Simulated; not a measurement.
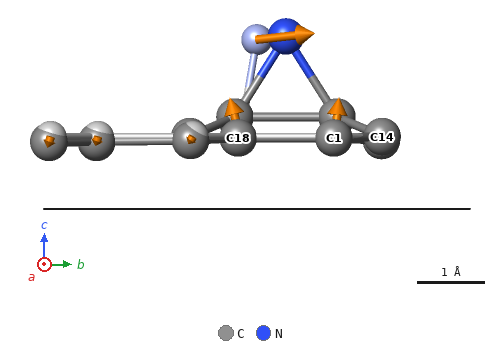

A relaxation of a slab of composition C18N. The starting structure is drawn faded, the final one solid; orange arrows show the displacements, magnified 2 times.

Style: ball-and-stick. Shown: the cell of the calculation, outlined in the plane, without the vacuum (origin shifted), along the a axis.

It is N on graphene monolayer, set down by a guess. The run was meant to prepare an end point of a later path (adatom hop) calculation, from a guessed geometry; whether the relaxed structure still is that end point isn't judged here.

Theory: DFT LDA, scalar-relativistic, plane waves, PAW. Set-up: plane-wave cutoff 420 eV; k-point mesh 2 × 2 × 1; occupations gaussian; smearing width 0.05 eV; collinear spin; atoms relaxed in a fixed cell; force threshold 0.03 eV/Å; at most 60 steps.

### What did the optimiser do to the structure, and how much energy did it gain?

The atom that moves furthest relative to the structure's centre is the N atom (0.49 Å within the plane). By element the largest moves are N 0.49 Å, C 0.31 Å. The cell doesn't change. Some distances before and after: C–N 1.887 → 1.433 Å, C–N 2.020 → 2.436 Å, C–C 1.424 → 1.533 Å, C–N 1.497 → 1.433 Å. New near contacts form: C–N (1.89 → 1.43 Å). Among the angles between lasting bonds that change: C–C–N 87.5° → 114.7°, C–C–N 80.4° → 57.7°, C–C–N 102.2° → 114.7°. The energy falls by 1.477 eV per cell of the calculation in 7 geometry steps. Largest force component: 1.9 eV/Å at the start, 0.0046 eV/Å at the end. The run took 31 s on 2 threads of Intel(R) Xeon(R) 6975P-C (Granite Rapids) (shared host), peak memory 0.83 GiB.

Limits of the set-up: the k-point mesh may be coarse for a cell with partly filled bands; the periodic images lie only 7.4 Å apart, so the values are limited by the cell's size.
